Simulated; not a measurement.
**Si(111) with Li on 50 % of the top atoms and H on the rest: bands and core levels**

What would XPS and angle-resolved spectra of Si(111) with Li on 50 % of the top atoms and H on the rest look like?

Method: DFT, PBE, plane-wave PAW, default files, scalar-relativistic.

### Step 1. The starting structure

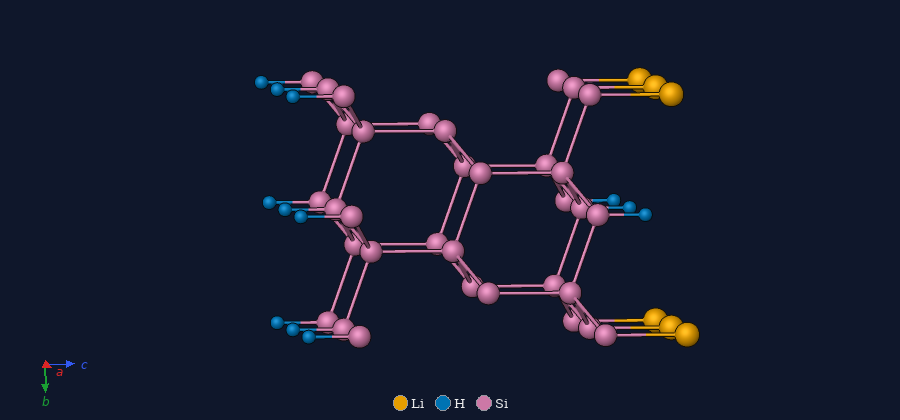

Start, viewed from the side, with the c axis across the page; lithium orange, hydrogen blue, silicon pink. Some periodic images of atoms are drawn too.

The cell holds 32 atoms: 2 Li, 6 H and 24 Si. Its edges and angles: a = 7.679 Å, b = 7.679 Å, c = 24.854 Å, α = 90.0°, β = 90.0°, γ = 60.0°. It derives from Si. How the cell was made: terminated face; group: Li; share of top atoms: 0.5; rest: H; oxygen in back bonds: 0; lower face: H. Regions: ad, 4 atoms (2 Li and 2 H); L1, 4 atoms (4 Si); L2, 4 atoms (4 Si); L3, 4 atoms (4 Si); mid, 4 atoms (4 Si); rest, 12 atoms (8 Si and 4 H). Vacuum lies along c.

### Step 2. Relaxation

The cut or typed positions aren't at rest, and spectra shift with geometry, so the relaxation comes first. 12 atoms are held to stand for the bulk. A dipole correction cancels the field between unlike faces.

File input.yaml:

```yaml
crystal:
  lattice:
    - [7.6791796437, 0.0, 0.0]
    - [3.8395898218, 6.6503646517, 0.0]
    - [0.0, 0.0, 24.8537769138]
  atoms:
    - { symbol: Li, position: [0.0, 0.0, 0.718352666] }
    - { symbol: Li, position: [0.5, 0.0, 0.718352666] }
    - { symbol: H, position: [0.0, 0.5, 0.679324393] }
    - { symbol: H, position: [0.5, 0.5, 0.679324393] }
    - { symbol: Si, position: [0.0, 0.0, 0.624201986] }
    - { symbol: Si, position: [0.5, 0.0, 0.624201986] }
    - { symbol: Si, position: [0.0, 0.5, 0.624201986] }
    - { symbol: Si, position: [0.5, 0.5, 0.624201986] }
    - { symbol: Si, position: [0.833333333, 0.333333333, 0.592667423] }
    - { symbol: Si, position: [0.333333333, 0.333333333, 0.592667423] }
    - { symbol: Si, position: [0.833333333, 0.833333333, 0.592667423] }
    - { symbol: Si, position: [0.333333333, 0.833333333, 0.592667423] }
    - { symbol: Si, position: [0.833333333, 0.333333333, 0.498063735] }
    - { symbol: Si, position: [0.333333333, 0.333333333, 0.498063735] }
    - { symbol: Si, position: [0.833333333, 0.833333333, 0.498063735] }
    - { symbol: Si, position: [0.333333333, 0.833333333, 0.498063735] }
    - { symbol: Si, position: [0.166666667, 0.166666667, 0.466529172] }
    - { symbol: Si, position: [0.666666667, 0.166666667, 0.466529172] }
    - { symbol: Si, position: [0.166666667, 0.666666667, 0.466529172] }
    - { symbol: Si, position: [0.666666667, 0.666666667, 0.466529172] }
    - { symbol: Si, position: [0.166666667, 0.166666667, 0.371925483] }
    - { symbol: Si, position: [0.666666667, 0.166666667, 0.371925483] }
    - { symbol: Si, position: [0.166666667, 0.666666667, 0.371925483] }
    - { symbol: Si, position: [0.666666667, 0.666666667, 0.371925483] }
    - { symbol: Si, position: [0.0, 0.0, 0.34039092] }
    - { symbol: Si, position: [0.5, 0.0, 0.34039092] }
    - { symbol: Si, position: [0.0, 0.5, 0.34039092] }
    - { symbol: Si, position: [0.5, 0.5, 0.34039092] }
    - { symbol: H, position: [0.0, 0.0, 0.281647334] }
    - { symbol: H, position: [0.5, 0.0, 0.281647334] }
    - { symbol: H, position: [0.0, 0.5, 0.281647334] }
    - { symbol: H, position: [0.5, 0.5, 0.281647334] }
kpoints:
  mp_grid: { grid: [3, 3, 1] }
scf:
  occupations: { method: fermi_dirac, width: 0.02 }
  n_extra_bands: 23
hamiltonian:
  xc: pbe
  pseudopotentials: { kind: paw }
output:
  forces: true
  write_potential: true
  volumetric_format: []
efield:
  axis: 3
  dipole_correction: true
relax:
  f_tol: 0.03
  max_steps: 70
  constraints: [{ sites: [20, 21, 22, 23, 24, 25, 26, 27, 28, 29, 30, 31] }]
```

Run with:

```bash
> dft run input.yaml --threads 4 --pin off --max-ram 11264MiB --backend cpu --events-out ev --progress --plain --runs-dir out
```

Numbers of over 12 decimals in the logs are rounded to 6 here.

Log:

```text
scf.n_extra_bands = 23 over 54 filled bands (N_el = 108.0): the run solves 77 bands
Engine: dft, aarch64-unknown-linux-gnu
Pseudopotentials: kind: paw
Pseudopotential: Li, paw, valence charge 3, recommended cutoff 420 eV (normal), Li.paw
Pseudopotential: H, paw, valence charge 1, recommended cutoff 420 eV (normal), H.paw
Pseudopotential: Si, paw, valence charge 4, recommended cutoff 420 eV (normal), Si.paw
Functional definition: PBE
  parameter kappa = 0.804
  parameter beta = 0.066725
  exchange = pbe_x(kappa = kappa, mu = beta*pi^2/3)
  correlation = pbe_c(beta = beta)
Crystal: 32 atoms, lattice volume = 1269.266 Å³
Basis set: ecut = 420 eV, 24761 PW (Γ), exchange–correlation on 108×108×360 points (8 copies of the dense FFT grid, shifted against one another)
Bands: 77, of which v1, the nominal top of the filled ones, is band 54 counted from 1 (53 counted from 0)
Symmetry: 4 space group operations
Space group: Pm (ITA 6), of the structure as read, at distance tolerance 1.1e-4 Å
k-points: 4 of 9 (time reversal used)
Non-local potential: Li, projectors of the file, l = 0: 3, l = 1: 2, l = 2: 1
Non-local potential: H, projectors of the file, l = 0: 2, l = 1: 1
Non-local potential: Si, projectors of the file, l = 0: 2, l = 1: 2, l = 2: 2
PAW form: soft (Blöchl's): semilocal exchange-correlation on the pseudo side does not see the compensation charge
PAW one-centre angular grid: Li, 110 points (default); XC on 64 Gauss nodes
PAW one-centre angular grid: H, 110 points (default); XC on 64 Gauss nodes
PAW one-centre angular grid: Si, 110 points (default); XC on 64 Gauss nodes
Initial density: superposition of atomic densities (neutral atoms: chi_scale 0, normalization atom), corrected by the library's trained network
Initial wavefunctions: pseudopotential atomic-orbital guess
Functional: x = pbe(κ = 0.804, μ = 0.219515), c = pbe(β = 0.066725)
SCF iter   1: F=—  HF=-15761.005199 eV  |F-HF|=—  |Δ(HF+E_count)|=         —  Δρ=3.73e-3  dr2=5.18e0  ethr=1.77e-3  p=0.827 e·Å  D=1.18e-1 V/Å  ΔV_dip=-2.93 eV  dr2_dipole=1.95e0  V_vac-E_F(+/−)=1.63/4.56 eV  ⟨swp⟩=15.5  Hψ=2408  notcnv=0  defer=21
efield: sawtooth ramp at fractional position 0.9500 (placed from the atoms, in the widest stretch of the axis that holds none; the zero of the levels goes with the place), width 0.1000; the density the first Hamiltonian is built on has a dipole p = 0.827 e·Å; the dipole correction subtracts the counter field D = 1.18e-1 V/Å, which shifts the + side's vacuum level by -2.93 eV against the − side's; the planar-averaged density in the ramp window peaks in size at 3.5e-5 e/Å³
preconditioner: auto → LDOS  [metal: Δε(μ)=0.050 eV  Ē_g=7.209 eV  σ=0.020 eV  W_gap=0.48  n_scr=134 (ndim 8)  ℏωp=10.6 eV  f_vac=0.487  D(μ)=8.98/eV (n_scr^D=38)  β→1.0]
SCF iter   2: F=—  HF=-15760.842663 eV  |F-HF|=—  |Δ(HF+E_count)|=   1.63e-1  Δρ=3.57e-3  dr2=1.03e0  ethr=1.77e-3  p=0.934 e·Å  D=1.33e-1 V/Å  ΔV_dip=-3.31 eV  dr2_dipole=2.86e-3  V_vac-E_F(+/−)=1.73/5.04 eV  ⟨swp⟩=3.8  Hψ=509  notcnv=0  defer=64
preconditioner: auto → Resta (q_TF=auto, 1.809 Å⁻¹)  ε∞=3.1  [insulator: Δε(μ)=0.186 eV  Ē_g=7.328 eV  σ=0.020 eV  W_gap=0.98  n_scr=134 (ndim 8)  ℏωp=10.6 eV  f_vac=0.490  D(μ)=0.28/eV (n_scr^D=0)  ε∞_Penn≈3.1  vacuum switching on, ρ_ref=3.9e-3 e/Å³  β→0.5]
SCF iter   3: F=—  HF=-15760.763914 eV  |F-HF|=—  |Δ(HF+E_count)|=   7.87e-2  Δρ=1.66e-3  dr2=8.22e-1  ethr=9.55e-4  p=0.570 e·Å  D=8.13e-2 V/Å  ΔV_dip=-2.02 eV  dr2_dipole=4.45e-1  V_vac-E_F(+/−)=2.32/4.34 eV  ⟨swp⟩=3.2  Hψ=409  notcnv=0  defer=64
SCF iter   4: F=—  HF=-15760.674439 eV  |F-HF|=—  |Δ(HF+E_count)|=   8.95e-2  Δρ=6.75e-4  dr2=8.81e-2  ethr=7.61e-4  p=0.668 e·Å  D=9.52e-2 V/Å  ΔV_dip=-2.37 eV  dr2_dipole=5.23e-2  V_vac-E_F(+/−)=2.18/4.54 eV  ⟨swp⟩=2.8  Hψ=380  notcnv=0  defer=66
SCF iter   5: F=—  HF=-15760.667661 eV  |F-HF|=—  |Δ(HF+E_count)|=   6.78e-3  Δρ=4.29e-4  dr2=4.93e-3  ethr=8.16e-5  p=0.726 e·Å  D=1.04e-1 V/Å  ΔV_dip=-2.57 eV  dr2_dipole=1.41e-3  V_vac-E_F(+/−)=2.03/4.61 eV  ⟨swp⟩=3.0  Hψ=298  notcnv=0  defer=69
SCF iter   6: F=—  HF=-15760.670102 eV  |F-HF|=—  |Δ(HF+E_count)|=   2.44e-3  Δρ=2.54e-4  dr2=1.98e-2  ethr=4.56e-6  p=0.789 e·Å  D=1.12e-1 V/Å  ΔV_dip=-2.79 eV  dr2_dipole=1.31e-2  V_vac-E_F(+/−)=1.86/4.65 eV  ⟨swp⟩=3.2  Hψ=617  notcnv=0  defer=69
SCF iter   7: F=—  HF=-15760.668255 eV  |F-HF|=—  |Δ(HF+E_count)|=   1.85e-3  Δρ=5.27e-5  dr2=9.41e-5  ethr=4.56e-6  p=0.759 e·Å  D=1.08e-1 V/Å  ΔV_dip=-2.69 eV  dr2_dipole=2.45e-6  V_vac-E_F(+/−)=1.93/4.62 eV  ⟨swp⟩=2.2  Hψ=348  notcnv=0  defer=69
SCF iter   8: F=—  HF=-15760.668273 eV  |F-HF|=—  |Δ(HF+E_count)|=   1.79e-5  Δρ=1.73e-5  dr2=1.09e-4  ethr=2.08e-8  p=0.763 e·Å  D=1.09e-1 V/Å  ΔV_dip=-2.70 eV  dr2_dipole=7.62e-5  V_vac-E_F(+/−)=1.92/4.62 eV  ⟨swp⟩=12.8  Hψ=2940  notcnv=0
SCF iter   9: F=-15760.668263 eV  HF=-15760.668264 eV  |F-HF|=1.73e-6  |Δ(HF+E_count)|=   8.63e-6  Δρ=4.48e-6  dr2=1.48e-6  ethr=2.08e-8  p=0.761 e·Å  D=1.09e-1 V/Å  ΔV_dip=-2.70 eV  dr2_dipole=9.23e-7  V_vac-E_F(+/−)=1.92/4.62 eV  ⟨swp⟩=10.2  Hψ=2374  notcnv=0
WARN: efield: at this solve's end the planar-averaged density reaches 3.01e-5 e/Å³ inside the ramp window [0.9098, 0.0902] (bound 1e-5 e/Å³); the window's nearer edge stands 4.76 Å from this solve's nearest atom along the axis. Its work functions, free energy, forces, stress, dipole, levels and responses can be off, and this figure does not tell by how much. A short vacuum, a low `basis.ecutwfc` or `basis.ecutrho_ratio` and negative occupations (`scf.occupations.method`) can put density there. See the manual's quickstart, § The vacuum guard
SCF 1 converged in 9 iterations: F = -15760.668263 eV  dr2 = 1.48e-6
  greatest PAW one-centre occupation: 1.000 electrons in one spin orbital (limit 2), on the Li atom at site 1 (counted from 0), in its partial waves of l = 0
relax step   1: F+E_penalty+E_count = -15760.66826261 eV  Δ(F+E_penalty+E_count) = +0.000e0 eV  max|allowed force component| = 3.196e0 eV/Å  Δτ_max = 0.0000 Å  (9 SCF iters, dr2 threshold 2.25e-5 eV, accepted)
Initial density: handed on by an earlier stage of this run
Initial wavefunctions: those handed on with the density
iter 1 solved again at ethr=5.41e-4 eV; its pass at ethr=3.10e-3 eV (dr2=5.84e-1 eV) is discarded
SCF iter   1: F=—  HF=-15761.155715 eV  |F-HF|=—  |Δ(HF+E_count)|=         —  Δρ=3.25e-3  dr2=6.20e-1  ethr=5.41e-4  p=0.761 e·Å  D=1.09e-1 V/Å  ΔV_dip=-2.70 eV  dr2_dipole=2.96e-1  V_vac-E_F(+/−)=1.97/4.67 eV  ⟨swp⟩=2.0  Hψ=1088  notcnv=0  defer=55
[...]
preconditioner: auto → Resta (q_TF=auto, 1.809 Å⁻¹)  ε∞=3.0  [insulator: Δε(μ)=0.892 eV  Ē_g=7.584 eV  σ=0.020 eV  W_gap=1.00  n_scr=134 (ndim 8)  ℏωp=10.6 eV  f_vac=0.506  D(μ)=0.00/eV (n_scr^D=0)  ε∞_Penn≈3.0  vacuum switching on, ρ_ref=4.2e-3 e/Å³]
SCF iter   2: F=—  HF=-15762.375385 eV  |F-HF|=—  |Δ(HF+E_count)|=   7.95e-5  Δρ=6.08e-6  dr2=8.80e-7  ethr=4.18e-9  p=0.475 e·Å  D=6.77e-2 V/Å  ΔV_dip=-1.68 eV  dr2_dipole=6.42e-10  V_vac-E_F(+/−)=2.52/4.20 eV  ⟨swp⟩=2.0  Hψ=460  notcnv=0  defer=64
SCF iter   3: F=—  HF=-15762.375385 eV  |F-HF|=—  |Δ(HF+E_count)|=   3.67e-7  Δρ=3.53e-6  dr2=2.49e-7  ethr=8.15e-10  p=0.475 e·Å  D=6.77e-2 V/Å  ΔV_dip=-1.68 eV  dr2_dipole=3.19e-9  V_vac-E_F(+/−)=2.52/4.20 eV  ⟨swp⟩=2.0  Hψ=349  notcnv=0  defer=64
SCF iter   4: F=-15762.375386 eV  HF=-15762.375386 eV  |F-HF|=1.39e-9  |Δ(HF+E_count)|=   2.93e-7  Δρ=5.30e-7  dr2=8.90e-9  ethr=9.26e-11  p=0.475 e·Å  D=6.77e-2 V/Å  ΔV_dip=-1.68 eV  dr2_dipole=2.33e-9  V_vac-E_F(+/−)=2.52/4.20 eV  ⟨swp⟩=10.8  Hψ=2000  notcnv=0
SCF 20 converged in 4 iterations: F = -15762.375386 eV  dr2 = 8.90e-9
relax step  20: F+E_penalty+E_count = -15762.37538556 eV  Δ(F+E_penalty+E_count) = -2.777e-6 eV  max|allowed force component| = 2.787e-2 eV/Å  Δτ_max = 0.0000 Å  (4 SCF iters, accepted)
NSCF: frozen V_eff on 4 k-points
the band table was solved once a step of the walk had ended and its energy, with any forces and stress, was formed, with the checks that follow a solve (2252 applications of the Hamiltonian). They found nothing against the state; the energy, forces and stress were not computed again (output.eigenvalues in the input reference)
WARN: The output density's exchange-correlation potential varies sharply where the density is thin. Do not read a vacuum level from v_tot or v_xc, or from such a field of the output density. On a cell that repeats whose density bears no net charge and no dipole along the vacuum's axis use v_es (v_loc + v_h of the components); under efield.dipole_correction with no amplitude use v_es + v_field, which holds any externa [...]
SCF converged after 4 iterations
Free energy (F): -15762.375386 eV
Harris-Foulkes:  -15762.375386 eV  (|F-HF|=1.39e-9)
Internal energy: -15762.375386 eV  (E = F + TS)
E sigma→0 (E₀):  -15762.375386 eV
Fermi energy:    0.621454 eV
Dipole field:    D = 0.067718 V/Å  (p = 0.475001 e·Å, saw-weighted, corrected)
Work function:   Φ+ = 2.5214 eV   Φ− = 4.2045 eV
Levels:          The Fermi level and band energies are counted from a zero that moves with the ramp; work functions are not
--- Per-component energies (eV) ---
  E_band       = -678.957409
  E_kinetic    = 1088.023135
  E_local      = -29641.599189  (includes V_loc(G=0)·N_el)
  E_nonlocal   = 565.646814
  E_hartree    = 14304.763830
  E_xc         = -1395.835773
  E_vxc        = -1213.305006  (∫ρ·V_xc dr)
  E_paw        = -12352.048815  (= ΣΔE_a)
  E_vpaw       = -88.858807  (= ΣTr[D̂ρ^β])
  E_aug_tail   = -0.007331  (compensation charges beyond the density's cutoff)
  E_efield     = 0.016083  (sawtooth field / dipole correction)
  E_vefield    = 1.626467  (∫n·V_field dr)
  E_ewald      = 11668.665860
  E_smearing   = -0.000000  (= −TS)
  E_closure    = -0.000000  (closes the sum)
  Σ components = -15762.375386   (vs F -15762.375386, Δ=0.00e0)
--- Forces (eV/Å), atoms counted from 1 ---
  atom   1  Li     0.00000000    -0.00347198     0.00213688
  atom   2  Li     0.00000000    -0.00347198     0.00213688
  atom   3  H     -0.00000000     0.00718318     0.02505987
  atom   4  H     -0.00000000     0.00718318     0.02505987
  atom   5  Si    -0.00000000     0.00355251     0.00736402
  atom   6  Si    -0.00000000     0.00355251     0.00736402
  atom   7  Si     0.00000000    -0.01295683    -0.00475806
  atom   8  Si     0.00000000    -0.01295683    -0.00475806
  atom   9  Si    -0.00000000     0.01514214    -0.02786874
  atom  10  Si    -0.00000000     0.01514214    -0.02786874
  atom  11  Si     0.00000000    -0.00292766    -0.00387493
  atom  12  Si     0.00000000    -0.00292766    -0.00387493
  atom  13  Si     0.00000000    -0.00913992    -0.01476433
  atom  14  Si     0.00000000    -0.00913992    -0.01476433
  atom  15  Si    -0.00000000     0.00644396    -0.01465749
  atom  16  Si    -0.00000000     0.00644396    -0.01465749
  atom  17  Si     0.00000000    -0.00312828     0.00622817
  atom  18  Si     0.00000000    -0.00312828     0.00622817
  atom  19  Si    -0.00000000     0.00292218     0.01713858
  atom  20  Si    -0.00000000     0.00292218     0.01713858
  atom  21  Si     0.00000000    -0.08051834    -0.13493517
  atom  22  Si     0.00000000    -0.08051834    -0.13493517
  atom  23  Si    -0.00000000     0.07567360    -0.00224269
  atom  24  Si    -0.00000000     0.07567360    -0.00224269
  atom  25  Si     0.00000000    -0.00340573     0.80232571
  atom  26  Si     0.00000000    -0.00340573     0.80232571
  atom  27  Si    -0.00000000     0.00425192     0.90114644
  atom  28  Si    -0.00000000     0.00425192     0.90114644
  atom  29  H     -0.00000000     0.00761992    -0.78393218
  atom  30  H     -0.00000000     0.00761992    -0.78393218
  atom  31  H      0.00000000    -0.00721709    -0.77439706
  atom  32  H      0.00000000    -0.00721709    -0.77439706
  max |Σ_I F_I| component: 6.20e-5 eV/Å
--- Band table (eV) ---
  k-point 0: bands = [... 50 lower, -0.2895, -0.2353, 0.1361, 0.1746, 1.0670, 1.1193, 1.2791, 1.5737, ... 19 higher]
  k-point 1: bands = [... 50 lower, -0.6996, -0.3930, -0.3737, -0.2313, 1.2754, 1.7149, 1.9248, 1.9273, ... 19 higher]
  k-point 2: bands = [... 50 lower, -0.7770, -0.4018, -0.3754, -0.2540, 1.3398, 1.7897, 1.8492, 1.9595, ... 19 higher]
  k-point 3: bands = [... 50 lower, -1.4254, -1.0693, -0.3211, -0.2482, 1.9264, 2.1145, 2.2776, 2.4836, ... 19 higher]
--- Relaxed structure (20 steps of the walk, 19 accepted, 0 SCFs on fresh bases) ---
  F+E_penalty+E_count = -15762.37538556 eV   max|allowed force component| = 2.787e-2 eV/Å
  atoms:
    - { symbol: Li, position: [-0.162192, 0.324384, 0.691576] }
    - { symbol: Li, position: [0.337808, 0.324384, 0.691576] }
    - { symbol: H, position: [0.016880, 0.466239, 0.682000] }
    - { symbol: H, position: [0.516880, 0.466239, 0.682000] }
    - { symbol: Si, position: [0.00137241, -0.00274482, 0.637632] }
    - { symbol: Si, position: [0.501372, -0.00274482, 0.637632] }
    - { symbol: Si, position: [0.000970717, 0.498059, 0.618686] }
    - { symbol: Si, position: [0.500971, 0.498059, 0.618686] }
    - { symbol: Si, position: [0.844609, 0.310782, 0.590290] }
    - { symbol: Si, position: [0.344609, 0.310782, 0.590290] }
    - { symbol: Si, position: [0.826380, 0.847240, 0.598153] }
    - { symbol: Si, position: [0.326380, 0.847240, 0.598153] }
    - { symbol: Si, position: [0.832513, 0.334974, 0.496197] }
    - { symbol: Si, position: [0.332513, 0.334974, 0.496197] }
    - { symbol: Si, position: [0.833617, 0.832765, 0.502015] }
    - { symbol: Si, position: [0.333617, 0.832765, 0.502015] }
    - { symbol: Si, position: [0.168504, 0.162993, 0.466675] }
    - { symbol: Si, position: [0.668504, 0.162993, 0.466675] }
    - { symbol: Si, position: [0.164312, 0.671375, 0.467304] }
    - { symbol: Si, position: [0.664312, 0.671375, 0.467304] }
    - { symbol: Si, position: [0.166667, 0.166666667, 0.371925483] }
    - { symbol: Si, position: [0.666667, 0.166666667, 0.371925483] }
    - { symbol: Si, position: [0.1666666665, 0.666666667, 0.371925483] }
    - { symbol: Si, position: [0.666667, 0.666666667, 0.371925483] }
    - { symbol: Si, position: [0.0, 0.0, 0.34039092] }
    - { symbol: Si, position: [0.500000, 0.0, 0.34039092] }
    - { symbol: Si, position: [0.0, 0.500000, 0.34039092] }
    - { symbol: Si, position: [0.500000, 0.500000, 0.34039092] }
    - { symbol: H, position: [0.0, 0.0, 0.281647334] }
    - { symbol: H, position: [0.500000, 0.0, 0.281647334] }
    - { symbol: H, position: [0.0, 0.500000, 0.281647334] }
    - { symbol: H, position: [0.500000, 0.500000, 0.281647334] }
```

Wall time 4.2 min (4 threads of Arm Neoverse V1, shared host); peak memory 2.1 GiB.

Relaxation path:

| step | energy less that of the first step (eV) | largest force component (eV/Å) |
| --- | --- | --- |
| 1 | 0.0000 | 3.1955 |
| 2 | -0.4459 | 1.2440 |
| 3 | -0.5344 | 0.1951 |
| 4 | -0.5239 | 0.1659 |
| 5 | -0.5374 | 0.0105 |
| 6 | -0.5404 | 0.0507 |
| 7 | -0.5519 | 0.0821 |
| 8 | -0.5822 | 0.0933 |
| 9 | -0.6340 | 0.1257 |
| 10 | -0.7116 | 0.1707 |
| 11 | -0.8185 | 0.2175 |
| 12 | -0.9569 | 0.2604 |
| 13 | -1.1231 | 0.2889 |
| 14 | -1.3126 | 0.3076 |
| 15 | -1.4851 | 0.2862 |
| 16 | -1.6183 | 0.1670 |
| 17 | -1.6760 | 0.1224 |
| 18 | -1.7026 | 0.0946 |
| 19 | -1.7071 | 0.0275 |
| 20 | -1.7071 | 0.0279 |

Relaxation step 4 was tried and not accepted.

The run keeps the 4 symmetry operations that it works with, so distortions that break them were not tested.

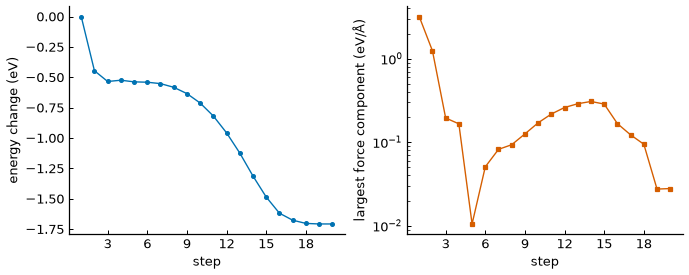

Energy and largest force along the relaxation.

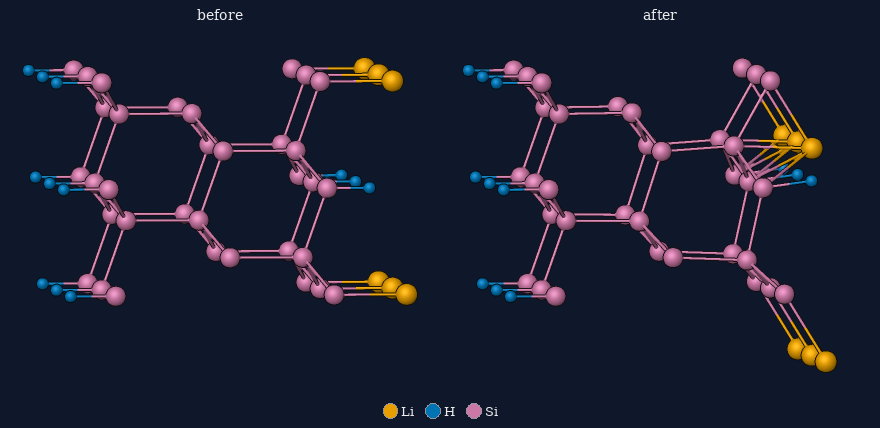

The structure before and after the relaxation, drawn at the same scale.

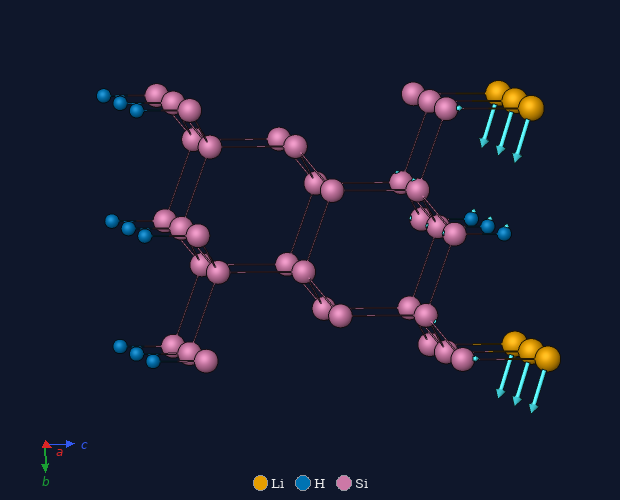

Displacements in the relaxation, scaled; the longest in the cell stands for 2.26 Å. Some periodic images of atoms are drawn too.

The atoms that moved most (Å):

| atom | dx | dy | dz | length |
| --- | --- | --- | --- | --- |
| Li1 | 0.000 | 2.157 | -0.666 | 2.258 |
| Li2 | 0.000 | 2.157 | -0.666 | 2.258 |
| Si6 | 0.000 | -0.018 | 0.334 | 0.334 |
| Si5 | 0.000 | -0.018 | 0.334 | 0.334 |
| H4 | 0.000 | -0.225 | 0.066 | 0.234 |
| H3 | 0.000 | -0.225 | 0.066 | 0.234 |
| Si12 | 0.000 | 0.092 | 0.136 | 0.165 |
| Si11 | 0.000 | 0.092 | 0.136 | 0.165 |

This step gave:

- free energy: -15762.3754 eV
- Fermi energy: 0.6215 eV
- symmetry operations: 4
- gap on the k-mesh: 0.8924 eV
- ionisation potential, upper face: 2.969 eV
- upper vacuum level less the lowest empty level (Kohn–Sham affinity): 2.076 eV
- ionisation potential, lower face: 4.651 eV

The relaxation ends 53 meV an atom lower, with a largest force component of 0.028 eV/Å on the free atoms.

(Continued in part 2 of 3.)

[Logs are printed without paths, hosts, clocks, repeated set-up lines and the standing remarks that a program may print on its own settings, such as how far it seeks lower states.]

[Hosts, paths, dates, database ids (printed as entryN), source tags and the programs' standing remarks are cut or masked in the printed files.]

[Maps of the electrostatic potential energy from the program leave out the sawtooth potential of an applied field or a dipole correction, so their vacuum need not be flat; work functions include it.]
